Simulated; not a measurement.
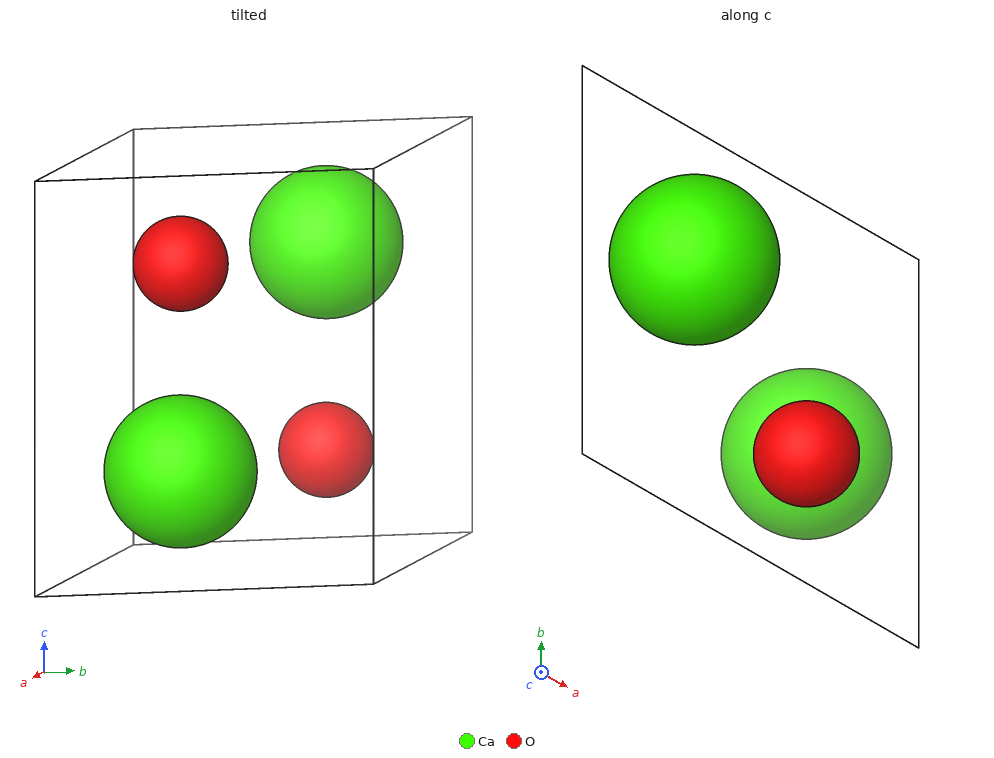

View slightly off an axis and along the c axis, drawn as a spheres-only model. The frame is the conventional unit cell; atoms at its boundary are shown with their periodic copies.

CaO, space group P6_3/mmc (No. 194), a = 3.961 Å, b = 3.961 Å, c = 4.782 Å, α = 90.00°, β = 90.00°, γ = 120.00°. Provenance: a structure type filled with these elements by a generator (whether the compound takes this form wasn't checked). The cell was then strained or its atoms displaced on purpose. A calculation with the program used it as input.

This one geometry was computed with an electronic-structure code (DFT, plane waves, PAW) at three levels of theory: r2SCAN, PBE and HSE06. It was relaxed with r2SCAN and then strained.

### Which level gives the highest pressure at this volume, and what does that say about its equilibrium volume?

Highest: PBE (2.4 GPa), which points to the largest equilibrium volume. Lowest, with the smallest volume: r2SCAN (0.7 GPa) and HSE06 (0.8 GPa). Levels within 0.5 GPa of each other can't be told apart.

### How does the band gap change with the level of theory?

PBE: a gap of 3.25 eV, direct; r2SCAN: a gap of 3.68 eV, direct; HSE06: a gap of 4.63 eV, direct.

### Collect the results in a table.

| level | cutoff (eV) | k-mesh of the run's cell | gap (eV) | pressure (GPa) |
| --- | --- | --- | --- | --- |
| r2SCAN | 500 | 12×12×6 | 3.68 | 0.7 |
| PBE | 420 | 12×12×6 | 3.25 | 2.4 |
| HSE06 | 420 | 6×6×4 | 4.63 | 0.8 |

Gaps are taken on the k-mesh, the band path or extra points of each run.

Wall-clock times with 4 atoms in the input: PBE single point, 6.8 s; r2SCAN single point, 18 s; HSE06 single point, 1.8 min. They ran on 2 threads of Arm Neoverse N1. Launch command: `dft run input.yaml --threads 2 --pin off --max-ram 2211MiB --backend cpu --events-out ev --progress --plain --runs-dir out`. Each time covers all that its run computed. The hosts were shared with other jobs. The program was a development build.
